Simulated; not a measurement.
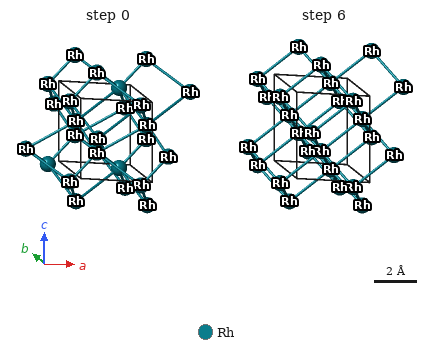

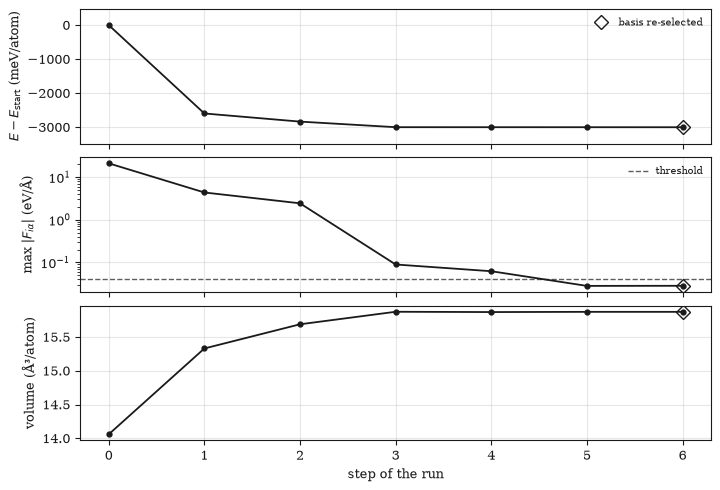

First and last geometry of a relaxation of crystalline Rh (built on the trigonal selenium_152 type) (coarse preliminary run), with the history of the run. A ball-and-stick model of the cell of the calculation, seen slightly off an axis.

Case: trigonal selenium type (P3_121, No. 152).

Theory: DFT r2SCAN, scalar-relativistic, plane waves, PAW. Settings: plane-wave cutoff 500 eV; k-point mesh 6 × 6 × 4; occupations gaussian; smearing width 0.1 eV; no spin polarisation; cell and atoms relaxed; force threshold 0.04 eV/Å; at most 70 steps.

Q: Read the history and describe the run.

A: It converged. The energy falls by 3002 meV per atom in 5 accepted moves (6 points after the start). The largest force component goes from 21 to 0.028 eV/Å. The pressure goes from 133.77 to −0.14 GPa. The SCF was repeated once at an unchanged geometry on a basis and grid sized afresh for the cell, which shifted the energy by 0.7 meV per atom at most. The largest moves relative to the cell, 0.38 Å, are those of Rh atoms. The volume changes by +12.9 %, with a = b 3.501 → 3.584 Å (+2.4 %), c 3.972 → 4.280 Å (+7.7 %). Among the contacts that change: Rh–Rh 1.903 → 2.509 Å, Rh–Rh 2.755 → 2.516 Å. Bond angles that change, for instance: Rh–Rh–Rh 156.3° → 179.8°, Rh–Rh–Rh 65.5° → 88.9°, Rh–Rh–Rh 161.2° → 179.9°. The space group (tolerance 0.01 Å) goes from P3_121 (No. 152) to R-3m (No. 166).

```json
{"step": "0", "E − E(0), meV/atom": "0.00", "largest force component, eV/Å": "21.1214", "pressure, GPa": "133.77", "volume, Å³/atom": "14.059", "note": ""}
{"step": "1", "E − E(0), meV/atom": "-2597.22", "largest force component, eV/Å": "4.3723", "pressure, GPa": "25.54", "volume, Å³/atom": "15.330", "note": ""}
{"step": "2", "E − E(0), meV/atom": "-2836.40", "largest force component, eV/Å": "2.4347", "pressure, GPa": "9.29", "volume, Å³/atom": "15.688", "note": ""}
{"step": "3", "E − E(0), meV/atom": "-3000.31", "largest force component, eV/Å": "0.0893", "pressure, GPa": "-0.21", "volume, Å³/atom": "15.873", "note": ""}
{"step": "4", "E − E(0), meV/atom": "-3000.95", "largest force component, eV/Å": "0.0621", "pressure, GPa": "-0.07", "volume, Å³/atom": "15.869", "note": ""}
{"step": "5", "E − E(0), meV/atom": "-3001.14", "largest force component, eV/Å": "0.0281", "pressure, GPa": "-0.13", "volume, Å³/atom": "15.872", "note": ""}
{"step": "6", "E − E(0), meV/atom": "-3001.86", "largest force component, eV/Å": "0.0283", "pressure, GPa": "-0.14", "volume, Å³/atom": "15.872", "note": "same geometry, new basis"}
```

Limits of the set-up: the k-point mesh may be coarse for a cell with partly filled bands.

Cost: the r2SCAN cell relaxation behind this (3 atoms in its input) took 94 s on one thread (processor not recorded). The program was a development build.
